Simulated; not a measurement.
# Run report: Al₅GaAs₆, band-structure calculation

System: Al₅GaAs₆ (Pmm2, 12 atoms in the cell).
Method: DFT PBE, scalar-relativistic, plane waves, PAW, no spin polarisation.

The structure was made by a generator, so it may or may not be a known phase.

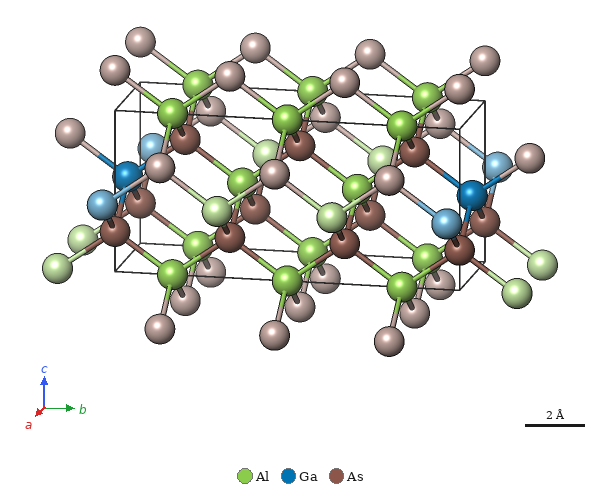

Figure 1. The input geometry (ball-and-stick view of the cell of the calculation, seen slightly off an axis; neighbours outside the cell are drawn fainter). An atom can appear more than once, as a periodic image. Near neighbours in the periodic cell (some may lie outside the picture): Al has 4 As at 2.48 Å; Ga has 4 As at 2.49 Å; As has 3 Al at 2.48 Å and 1 Ga at 2.49 Å; As has 2 Al at 2.48 Å and 2 Ga at 2.49 Å; As has 4 Al at 2.48 Å.

Input file
```yaml
crystal:
  lattice:
    - [4.054171, 0.0, 0.0]
    - [0.0, 12.158071, 0.0]
    - [0.0, 0.0, 5.729349]
  atoms:
    - { symbol: Al, position: [0.0, 0.833077, 7.0e-06] }
    - { symbol: Al, position: [0.0, 0.166923, 7.0e-06] }
    - { symbol: Al, position: [0.5, 0.333455, 0.499862] }
    - { symbol: Al, position: [0.0, 0.5, 0.0] }
    - { symbol: Al, position: [0.5, 0.666545, 0.499862] }
    - { symbol: Ga, position: [0.5, 0.0, 0.500085] }
    - { symbol: As, position: [0.5, 0.832776, 0.750756] }
    - { symbol: As, position: [0.0, 0.0, 0.248204] }
    - { symbol: As, position: [0.5, 0.167224, 0.750756] }
    - { symbol: As, position: [0.0, 0.333482, 0.250109] }
    - { symbol: As, position: [0.5, 0.5, 0.750243] }
    - { symbol: As, position: [0.0, 0.666518, 0.250109] }
basis:
  ecutwfc: 420
kpoints:
  mp_grid: { grid: [8, 4, 6] }
  band_path:
    path:
      - [[0.0, 0.0, 0.0], [0.5, 0.0, 0.0], [0.5, 0.5, 0.0], [0.0, 0.5, 0.0], [0.0, 0.0, 0.0], [0.0, 0.0, 0.5], [0.5, 0.0, 0.5], [0.5, 0.5, 0.5], [0.0, 0.5, 0.5], [0.0, 0.0, 0.5]]
      - [[0.5, 0.0, 0.0], [0.5, 0.0, 0.5]]
      - [[0.0, 0.5, 0.0], [0.0, 0.5, 0.5]]
      - [[0.5, 0.5, 0.0], [0.5, 0.5, 0.5]]
    npoints: 10
hamiltonian:
  xc: pbe
scf:
  occupations: { method: gaussian, width: 0.02 }
  n_extra_bands: 30
output:
  forces: true
  stress: true
  eigenvalues: true
  populations: true
  dos: { projected: true, de: 0.02, nscf_kmesh: { grid: [12, 6, 9] } }
  bader: false
  write_density: true
  write_potential: true
  elf: true
  volumetric_format: npy
```

Run as:
```bash
dft run input.yaml --threads 4 --pin off --max-ram 8192MiB --backend cpu --events-out ev --progress --plain --runs-dir out
```

The program's output
```
scf.n_extra_bands = 30 over 59 filled bands (N_el = 118.0): the run solves 89 bands
Engine: dft, x86_64-unknown-linux-gnu
Pseudopotentials: kind: paw
Pseudopotential: Al, paw, valence charge 3, recommended cutoff 420 eV (normal), Al.paw
Pseudopotential: Ga, paw, valence charge 13, recommended cutoff 420 eV (normal), Ga.paw
Pseudopotential: As, paw, valence charge 15, recommended cutoff 420 eV (normal), As.paw
Functional definition: PBE
  parameter kappa = 0.804
  parameter beta = 0.06672455060314922
  exchange = pbe_x(kappa = kappa, mu = beta*pi^2/3)
  correlation = pbe_c(beta = beta)
Crystal: 12 atoms, lattice volume = 282.405 Å³
Basis set: ecut = 420 eV, 5567 PW (Γ), exchange–correlation on 60×180×80 points (8 copies of the dense FFT grid, shifted against one another)
Bands: 89, of which v1, the nominal top of the filled ones, is band 59 counted from 1 (58 counted from 0)
Symmetry: 4 space group operations
Space group: Pmm2 (ITA 25), of the structure as read, at distance tolerance 6.6e-5 Å
k-points: 60 of 192 (time reversal used)
Non-local potential: Al, projectors of the file, l = 0: 2, l = 1: 2, l = 2: 1
Non-local potential: Ga, projectors of the file, l = 0: 2, l = 1: 2, l = 2: 3, l = 3: 1
Non-local potential: As, projectors of the file, l = 0: 2, l = 1: 2, l = 2: 3, l = 3: 1
PAW form: soft (Blöchl's): semilocal exchange-correlation on the pseudo side does not see the compensation charge
PAW one-centre angular grid: Al, 110 points (default); XC on 64 Gauss nodes
PAW one-centre angular grid: Ga, 590 points (default); XC on 64 Gauss nodes
PAW one-centre angular grid: As, 590 points (default); XC on 64 Gauss nodes
Initial density: superposition of atomic densities (neutral atoms: chi_scale 0, normalization atom), corrected by the library's trained network
Initial wavefunctions: pseudopotential atomic-orbital guess
Functional: x = pbe(κ = 0.804, μ = 0.2195149727645171), c = pbe(β = 0.06672455060314922)
SCF iter   1: F=—  HF=-35612.924983 eV  |F-HF|=—  |Δ(HF+E_count)|=         —  Δρ=1.78e-3  dr2=1.73e-2  ethr=1.77e-3  ⟨swp⟩=6.0  Hψ=22305  notcnv=0  defer=407
preconditioner: auto → Resta (q_TF=auto, 2.359 Å⁻¹)  ε∞=2.9  [insulator: Δε(μ)=1.414 eV  Ē_g=12.167 eV  σ=0.020 eV  W_gap=1.00  n_scr=66 (ndim 8)  ℏωp=16.8 eV  f_vac=0.019  D(μ)=0.00/eV (n_scr^D=0)  ε∞_Penn≈2.9]
SCF iter   2: F=—  HF=-35612.919562 eV  |F-HF|=—  |Δ(HF+E_count)|=   5.42e-3  Δρ=8.61e-4  dr2=3.83e-3  ethr=1.47e-5  ⟨swp⟩=2.1  Hψ=8252  notcnv=0  defer=1423
SCF iter   3: F=—  HF=-35612.919349 eV  |F-HF|=—  |Δ(HF+E_count)|=   2.13e-4  Δρ=3.86e-4  dr2=3.86e-4  ethr=3.24e-6  ⟨swp⟩=2.0  Hψ=6000  notcnv=0  defer=1423
SCF iter   4: F=—  HF=-35612.919167 eV  |F-HF|=—  |Δ(HF+E_count)|=   1.83e-4  Δρ=1.38e-4  dr2=8.66e-5  ethr=3.27e-7  ⟨swp⟩=2.0  Hψ=5657  notcnv=0  defer=1423
SCF iter   5: F=—  HF=-35612.919430 eV  |F-HF|=—  |Δ(HF+E_count)|=   2.64e-4  Δρ=3.94e-5  dr2=7.55e-6  ethr=7.34e-8  ⟨swp⟩=2.0  Hψ=5427  notcnv=0  defer=1423
SCF iter   6: F=—  HF=-35612.919438 eV  |F-HF|=—  |Δ(HF+E_count)|=   7.53e-6  Δρ=1.79e-5  dr2=3.08e-6  ethr=6.40e-9  ⟨swp⟩=2.0  Hψ=7457  notcnv=0  defer=1423
SCF iter   7: F=-35612.919438 eV  HF=-35612.919438 eV  |F-HF|=1.98e-7  |Δ(HF+E_count)|=   4.83e-7  Δρ=5.88e-6  dr2=7.83e-8  ethr=8.47e-11  ⟨swp⟩=14.1  Hψ=40829  notcnv=0
SCF 1 converged in 7 iterations: F = -35612.919438 eV  dr2 = 7.83e-8
  greatest PAW one-centre occupation: 0.999 electrons in one spin orbital (limit 2), on the As atom at site 7 (counted from 0), in its partial waves of l = 2
NSCF: frozen V_eff on 124 k-points
NSCF: frozen V_eff on 140 k-points
SCF converged after 7 iterations
Free energy (F): -35612.919438 eV
Harris-Foulkes:  -35612.919438 eV  (|F-HF|=1.98e-7)
Internal energy: -35612.919438 eV  (E = F + TS)
E sigma→0 (E₀):  -35612.919438 eV
Fermi energy:    6.972515 eV
--- Per-component energies (eV) ---
  E_band       = -1700.159898
  E_kinetic    = 847.015238
  E_local      = -15452.535879  (includes V_loc(G=0)·N_el)
  E_nonlocal   = -3545.712222
  E_hartree    = 8084.692886
  E_xc         = -740.922950
  E_vxc        = -675.674022  (∫ρ·V_xc dr)
  E_paw        = -15339.938607  (= ΣΔE_a)
  E_vpaw       = 957.372097  (= ΣTr[D̂ρ^β])
  E_aug_tail   = -0.000080  (compensation charges beyond the density's cutoff)
  E_ewald      = -9465.517824
  E_smearing   = -0.000000  (= −TS)
  E_closure    = 0.000000  (closes the sum)
  Σ components = -35612.919438   (vs F -35612.919438, Δ=0.00e0)
--- Forces (eV/Å), atoms counted from 1 ---
  atom   1  Al     0.00000000    -0.00072734    -0.00367999
  atom   2  Al     0.00000000     0.00072734    -0.00367999
  atom   3  Al     0.00000000    -0.00002519    -0.00295249
  atom   4  Al     0.00000000     0.00000000    -0.00322143
  atom   5  Al     0.00000000     0.00002519    -0.00295249
  atom   6  Ga     0.00000000     0.00000000    -0.00269037
  atom   7  As     0.00000000    -0.00041545     0.00238682
  atom   8  As     0.00000000     0.00000000     0.00466719
  atom   9  As     0.00000000     0.00041545     0.00238682
  atom  10  As    -0.00000000     0.00000836     0.00323774
  atom  11  As     0.00000000     0.00000000     0.00325743
  atom  12  As    -0.00000000    -0.00000836     0.00323774
  max |Σ_I F_I| component: 3.03e-6 eV/Å
--- Stress (GPa, compression-positive) ---
       -0.016600       0.000000       0.000000
        0.000000       0.015709       0.000000
        0.000000       0.000000       0.007238
  P = ⅓ Tr σ = 0.0021 GPa (0.021 kbar)
--- Band table (eV; the first three rows and the last of 60) ---
  k-point 0: bands = ["-28.3453", "-28.3445", "-28.3238", "-28.3203", "-28.3132", "-28.2789", "-28.2786", "-28.2687", "-28.2682", "-28.2677", "-28.2676", "-28.2506", "-28.2506", "-28.2501", "-28.2500", "-28.2072", "-28.2071", "-28.2064", "-28.2060", "-28.2056", "-28.2055", "-28.2051", "-28.2051", "-28.2049", "-28.1979", "-28.1978", "-28.1968", "-28.1966", "-28.1964", "-28.1962", "-8.1729", "-8.1522", "-8.1247", "-8.0855", "-8.0773", "-5.5541", "-4.9206", "-4.8356", "-3.7668", "-3.7525", "-3.6158", "0.5636", "1.0546", "1.2304", "2.7575", "2.8093", "2.8477", "2.9765", "4.0803", "4.0855", "4.5657", "4.5829", "4.6984", "4.7095", "5.8448", "5.8995", "6.2362", "6.2429", "6.2599", "7.6852", "7.7574", "8.4388", "8.7710", "8.8233", "9.4870", "9.6611", "10.3923", "10.3941", "10.3972", "10.8632", "10.8765", "11.0958", "11.0989", "11.9825", "12.0135", "12.3921", "12.4306", "13.3444", "13.3624", "13.5163", "13.5942", "13.6221", "13.6937", "13.9203", "13.9772", "14.7370", "15.0608", "15.1019", "15.3091"]
  k-point 1: bands = ["-28.3453", "-28.3445", "-28.3238", "-28.3203", "-28.3132", "-28.2789", "-28.2786", "-28.2687", "-28.2682", "-28.2677", "-28.2676", "-28.2506", "-28.2506", "-28.2501", "-28.2500", "-28.2072", "-28.2070", "-28.2063", "-28.2060", "-28.2056", "-28.2055", "-28.2052", "-28.2051", "-28.2049", "-28.1979", "-28.1978", "-28.1968", "-28.1966", "-28.1963", "-28.1962", "-8.1734", "-8.1526", "-8.1248", "-8.0852", "-8.0773", "-5.4646", "-4.8530", "-4.7694", "-3.8594", "-3.8286", "-3.8110", "0.6848", "1.1082", "1.1625", "2.3509", "2.5135", "3.2284", "3.2347", "4.1762", "4.1812", "4.7661", "4.7810", "5.0420", "5.0575", "5.4010", "5.7597", "5.8027", "5.9986", "6.0253", "7.8497", "8.3446", "8.7140", "8.8840", "8.9025", "9.0045", "9.0175", "10.0778", "10.7700", "10.7727", "11.0110", "11.0341", "11.0782", "11.1179", "11.8058", "11.9518", "12.5751", "12.5903", "12.7775", "12.7845", "13.0245", "13.0970", "14.0302", "14.1062", "14.3606", "15.0558", "15.1410", "15.2641", "15.3689", "15.4075"]
  k-point 2: bands = ["-28.3453", "-28.3445", "-28.3238", "-28.3203", "-28.3132", "-28.2789", "-28.2786", "-28.2687", "-28.2682", "-28.2677", "-28.2676", "-28.2506", "-28.2506", "-28.2501", "-28.2500", "-28.2072", "-28.2070", "-28.2062", "-28.2060", "-28.2056", "-28.2055", "-28.2052", "-28.2052", "-28.2051", "-28.1979", "-28.1977", "-28.1968", "-28.1966", "-28.1963", "-28.1962", "-8.1743", "-8.1535", "-8.1249", "-8.0848", "-8.0772", "-5.2045", "-4.6656", "-4.5835", "-4.2830", "-4.0688", "-4.0366", "0.7561", "1.0581", "1.6207", "1.8192", "1.9407", "4.0381", "4.1384", "4.2092", "4.4570", "4.4633", "4.9576", "4.9810", "5.4394", "5.4553", "5.5319", "5.5606", "5.5842", "5.6245", "7.9734", "8.2702", "8.4298", "8.9990", "9.0901", "9.1935", "9.4167", "9.8175", "10.8554", "10.9120", "11.0002", "11.0054", "11.0572", "11.1185", "11.6822", "11.7079", "11.9490", "11.9827", "13.1483", "13.1738", "13.3092", "13.5024", "13.5444", "14.1950", "14.2097", "14.8708", "15.1727", "15.2447", "15.2621", "15.2905"]
  k-point 59: bands = ["-28.3457", "-28.3433", "-28.3241", "-28.3203", "-28.3131", "-28.2786", "-28.2783", "-28.2686", "-28.2681", "-28.2680", "-28.2679", "-28.2504", "-28.2503", "-28.2497", "-28.2497", "-28.2069", "-28.2065", "-28.2063", "-28.2055", "-28.2055", "-28.2055", "-28.2054", "-28.2050", "-28.2046", "-28.1980", "-28.1975", "-28.1966", "-28.1965", "-28.1965", "-28.1963", "-8.1783", "-8.1495", "-8.1295", "-8.0863", "-8.0776", "-4.0957", "-4.0477", "-4.0367", "-3.9881", "-3.5903", "-3.5877", "0.2474", "0.9074", "0.9077", "0.9271", "1.0871", "1.1851", "3.1371", "3.1856", "3.4765", "3.4766", "4.1739", "4.2709", "4.2862", "4.3213", "5.0613", "5.0808", "5.0830", "5.1335", "8.7973", "9.2343", "9.2456", "9.3384", "10.4304", "10.4443", "10.4534", "10.5732", "10.6607", "10.6820", "11.3769", "11.6460", "11.6690", "11.6702", "11.6755", "11.7856", "11.8111", "11.9256", "12.2093", "12.3670", "14.1685", "14.1880", "14.1949", "14.3368", "15.3304", "15.3732", "15.5766", "15.5886", "16.4968", "16.5677"]
--- Löwdin populations: 12 sites ---
  site symbol       q [e]
     0     Al      2.6158
     1     Al      2.6158
     2     Al      2.6106
     3     Al      2.6090
     4     Al      2.6106
     5     Ga     12.9238
     6     As     15.2595
     7     As     15.1787
     8     As     15.2595
     9     As     15.3405
    10     As     15.3402
    11     As     15.3405
  spilling = 0.002503 (of n_electrons = 118.000000)
```

File populations.tsv
```
# site	symbol	l	j	q
# orbitals = lowdin
# n_electrons = 118.000000
# spilling = 0.002503
0	Al	0_3S	-	0.904517
0	Al	1_3P	-	1.711274
1	Al	0_3S	-	0.904517
1	Al	1_3P	-	1.711274
2	Al	0_3S	-	0.902587
2	Al	1_3P	-	1.707995
3	Al	0_3S	-	0.901293
3	Al	1_3P	-	1.707713
4	Al	0_3S	-	0.902587
4	Al	1_3P	-	1.707995
5	Ga	0_4S	-	1.139403
5	Ga	1_4P	-	1.795107
5	Ga	2_3D	-	9.989328
6	As	0_4S	-	1.477238
6	As	1_4P	-	3.785528
6	As	2_3D	-	9.996780
7	As	0_4S	-	1.480042
7	As	1_4P	-	3.701748
7	As	2_3D	-	9.996923
8	As	0_4S	-	1.477238
8	As	1_4P	-	3.785528
8	As	2_3D	-	9.996780
9	As	0_4S	-	1.474694
9	As	1_4P	-	3.869181
9	As	2_3D	-	9.996633
10	As	0_4S	-	1.475189
10	As	1_4P	-	3.868397
10	As	2_3D	-	9.996640
11	As	0_4S	-	1.474694
11	As	1_4P	-	3.869181
11	As	2_3D	-	9.996633
```

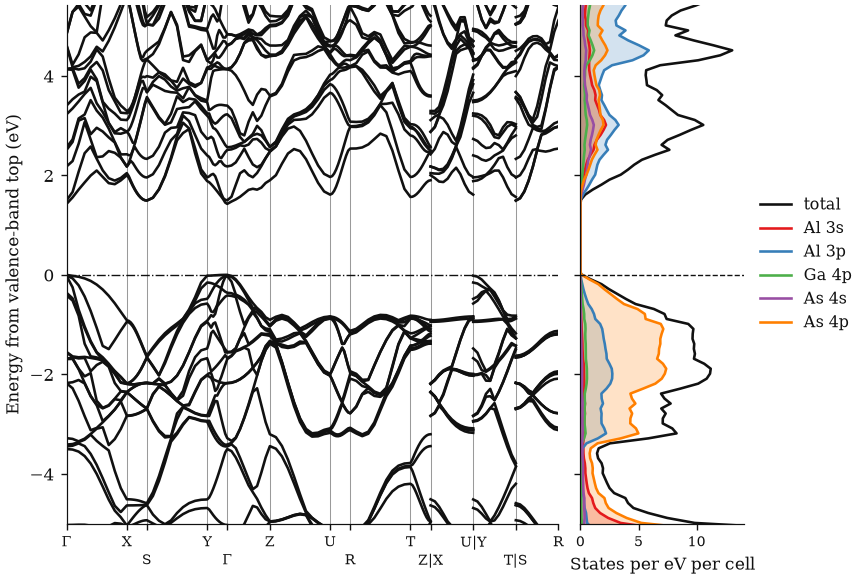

Figure 2. Band structure along Γ–X–S–Y–Γ–Z–U–R–T–Z|X–U|Y–T|S–R and density of states (projected on Löwdin-orthogonalised atomic shells), with energies from the valence-band top. There is a gap of 1.43 eV on this path, direct, at Γ.

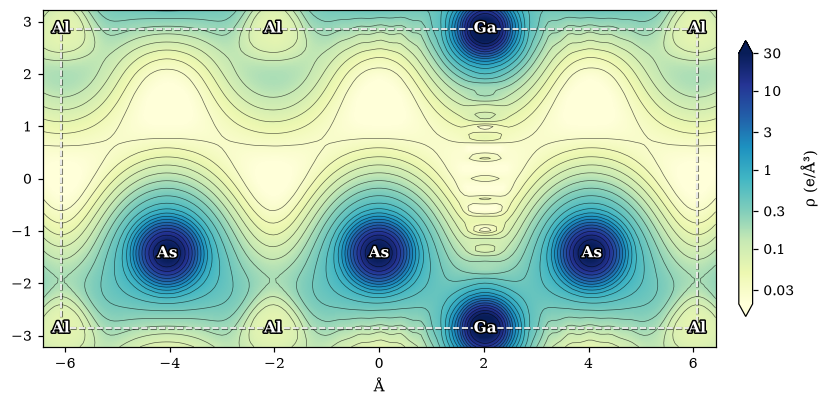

Figure 3. Valence electron density on the (100) plane of the conventional cell. Al–As (2.48 Å): ρ is about 0.46 e/Å³ halfway. Ga–As (2.49 Å): the density is about 0.46 e/Å³ at the midpoint. The density dies away to nearly zero in the voids. In a PAW calculation such maps are meaningful between the atoms, not at the nuclei.

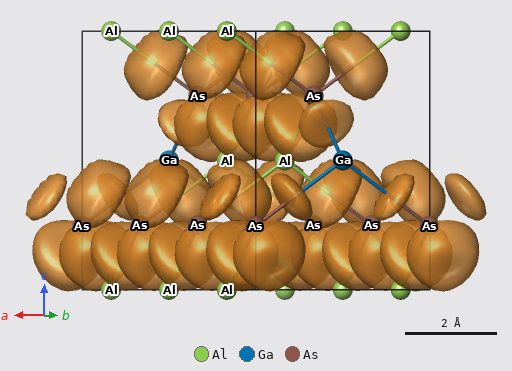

Figure 4. Isosurface of the ELF at 0.7 (orange), seen along [110]. Core shells and regions of very low density are left out. Sticks mark near contacts. The outline is the cell set on symmetry axes. Values along some short contacts: Al–As (2.48 Å): the ELF peaks at about 0.95 between the atoms (a shared electron pair). Ga–As (2.49 Å): the ELF peaks at about 0.80 between the atoms, which marks localised, shared-pair bonding.

Results in brief

```tsv
quantity	value
outcome	converged
space group (tolerance 0.01 Å)	Pmm2 (25)
electrons treated	118
free energy	−35612.9194 eV
Fermi energy	6.973 eV
gap on the k-point mesh	1.43 eV
gap on the band path	1.43 eV
pressure	0.00 GPa
largest force (length of the vector)	0.005 eV/Å
hardware	4 threads of Intel Xeon (Sapphire Rapids), 128 GiB of memory available, shared host
wall time	2.5 min (CPU time 9.9 min)
peak memory	2.6 GiB
```
